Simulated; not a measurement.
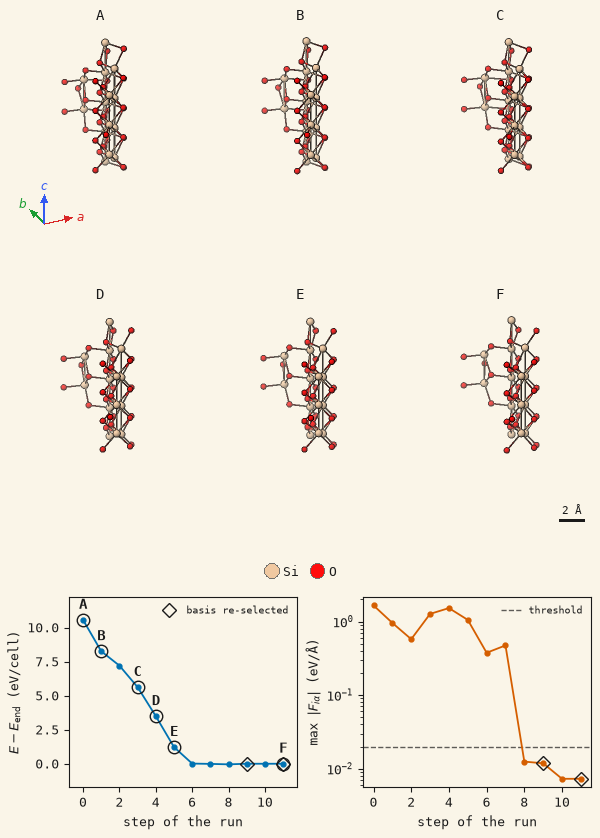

Frames of a relaxation of a wire of composition SiO$_{2}$, marked on the history of the run. A ball-and-stick model of the atoms within 5.8 Å of the atom that moves most (axes of the 3 repeat of the cell, with the vacuum cut short), seen from a free direction.

Case: (6,6) tube.

These are results of an electronic-structure code, DFT PBE, scalar-relativistic, plane waves, PAW, not measurements.

Input
```yaml
crystal:
  lattice:
    - [19.1, 0.0, 0.0]
    - [0.0, 19.4, 0.0]
    - [0.0, 0.0, 2.6982476736]
  atoms:
    - { symbol: Si, position: [0.7301081031, 0.5399468299, 0.5] }
    - { symbol: Si, position: [0.6789923294, 0.6478698347, 1.0] }
    - { symbol: Si, position: [0.5799157056, 0.7161712367, 0.5] }
    - { symbol: Si, position: [0.4594257329, 0.7265497304, 0.0] }
    - { symbol: Si, position: [0.3498076024, 0.6762244068, 0.5] }
    - { symbol: Si, position: [0.2804334035, 0.5786798957, 1.0] }
    - { symbol: Si, position: [0.2698918969, 0.4600531701, 0.5] }
    - { symbol: Si, position: [0.3210076706, 0.3521301653, 0.0] }
    - { symbol: Si, position: [0.4200842944, 0.2838287633, 0.5] }
    - { symbol: Si, position: [0.5405742671, 0.2734502696, 0.0] }
    - { symbol: Si, position: [0.6501923976, 0.3237755932, 0.5] }
    - { symbol: Si, position: [0.7195665965, 0.4213201043, 1.0] }
    - { symbol: O, position: [0.7646212152, 0.5948248501, 1.0] }
    - { symbol: O, position: [0.6810115719, 0.7123852964, 0.5] }
    - { symbol: O, position: [0.5489000241, 0.773037274, 1.0] }
    - { symbol: O, position: [0.4036857543, 0.7605291346, 0.5] }
    - { symbol: O, position: [0.2842788089, 0.6782124239, 1.0] }
    - { symbol: O, position: [0.2226741824, 0.5481438382, 0.5] }
    - { symbol: O, position: [0.2353787848, 0.4051751499, 1.0] }
    - { symbol: O, position: [0.3189884281, 0.2876147036, 0.5] }
    - { symbol: O, position: [0.4510999759, 0.226962726, 0.0] }
    - { symbol: O, position: [0.5963142457, 0.2394708654, 0.5] }
    - { symbol: O, position: [0.7157211911, 0.3217875761, 1.0] }
    - { symbol: O, position: [0.7773258176, 0.4518561618, 0.5] }
    - { symbol: O, position: [0.6857117677, 0.5, 0.0] }
    - { symbol: O, position: [0.6608311086, 0.5914199681, 0.5] }
    - { symbol: O, position: [0.5928558839, 0.6583440296, 1.0] }
    - { symbol: O, position: [0.5, 0.6828399363, 0.5] }
    - { symbol: O, position: [0.4071441161, 0.6583440296, 1.0] }
    - { symbol: O, position: [0.3391688914, 0.5914199681, 0.5] }
    - { symbol: O, position: [0.3142882323, 0.5, 1.0] }
    - { symbol: O, position: [0.3391688914, 0.4085800319, 0.5] }
    - { symbol: O, position: [0.4071441161, 0.3416559704, 1.0] }
    - { symbol: O, position: [0.5, 0.3171600637, 0.5] }
    - { symbol: O, position: [0.5928558839, 0.3416559704, 0.0] }
    - { symbol: O, position: [0.6608311086, 0.4085800319, 0.5] }
basis:
  ecutwfc: 420
kpoints:
  mp_grid: { grid: [1, 1, 17] }
hamiltonian:
  xc: pbe
scf:
  occupations: { method: gaussian, width: 0.05 }
output:
  forces: true
  stress: true
  eigenvalues: true
  populations: true
  write_density: true
  write_potential: true
  elf: true
  volumetric_format: npy
relax:
  adjacent_minimum: "off"
  f_tol: 0.02
  max_steps: 45
  cell: { fix: [a, b, alpha, beta, gamma], stress_tol: 0.03 }
```

Run as
```bash
dft run input.yaml --threads 8 --pin off --max-ram 18432MiB --backend cpu --events-out ev --progress --plain --runs-dir out
```

Question: Describe the path.

Answer: The largest moves relative to the structure's centre, 1.05 Å, are those of 24 atoms (O13, O14, O15, O16 and others). Largest moves by element: O 1.05 Å, Si 0.99 Å. Along the periodic axis the drawn cell goes c 8.095 → 7.774 Å (−4.0 %). Near-neighbour distances that change, for instance: Si11–O22 1.932 → 2.911 Å, Si11–Si12 2.675 → 3.071 Å, Si11–O23 1.841 → 1.675 Å, Si11–Si11 2.698 → 2.591 Å. Near contacts open: Si11–O22 (1.93 → 2.91 Å), Si12–O23 (1.93 → 2.91 Å), Si1–O24 (1.93 → 2.91 Å), Si2–O13 (1.93 → 2.91 Å). Among the angles between lasting bonds that change: Si1–O25–Si12 102.5° → 117.7°, Si1–O25–Si1 99.2° → 89.0°, Si1–O13–Si1 94.3° → 101.4°. The energy falls by 10.564 eV per cell of the calculation in 9 accepted moves (11 points after the start). The largest force component goes from 1.7 to 0.0073 eV/Å. At 2 points the geometry stayed and the basis and grid were re-selected for the new cell (energy shift of 45.5 meV per cell of the calculation at most each time). The run took 2.8 min on 8 threads of Intel(R) Xeon(R) 6975P-C (Granite Rapids) (shared host), peak memory 5.7 GiB. Energy changes below include the shifts from bases selected anew. From step 0 to 1: O atoms move most (0.17 Å), energy −2.306 eV per cell of the calculation. From step 1 to 3: O atoms move most (0.33 Å), energy −2.635 eV per cell of the calculation. From step 3 to 4: O atoms move most (0.19 Å), energy −2.131 eV per cell of the calculation. From step 4 to 5: O atoms move most (0.19 Å), energy −2.270 eV per cell of the calculation. From step 5 to 11: O atoms move most (0.24 Å), energy −1.223 eV per cell of the calculation.

| step | E − E(0), meV/atom | largest force component, eV/Å | note |
| --- | --- | --- | --- |
| 0 | 0.00 | 1.6556 |  |
| 1 | -64.05 | 0.9563 |  |
| 2 | -93.34 | 0.5756 |  |
| 3 | -137.23 | 1.2694 |  |
| 4 | -196.44 | 1.5233 |  |
| 5 | -259.48 | 1.0533 |  |
| 6 | -293.12 | 0.3760 |  |
| 7 | -293.77 | 0.4734 |  |
| 8 | -294.71 | 0.0125 |  |
| 9 | -293.44 | 0.0118 | same geometry, new basis |
| 10 | -293.49 | 0.0073 |  |
| 11 | -293.45 | 0.0073 | same geometry, new basis |
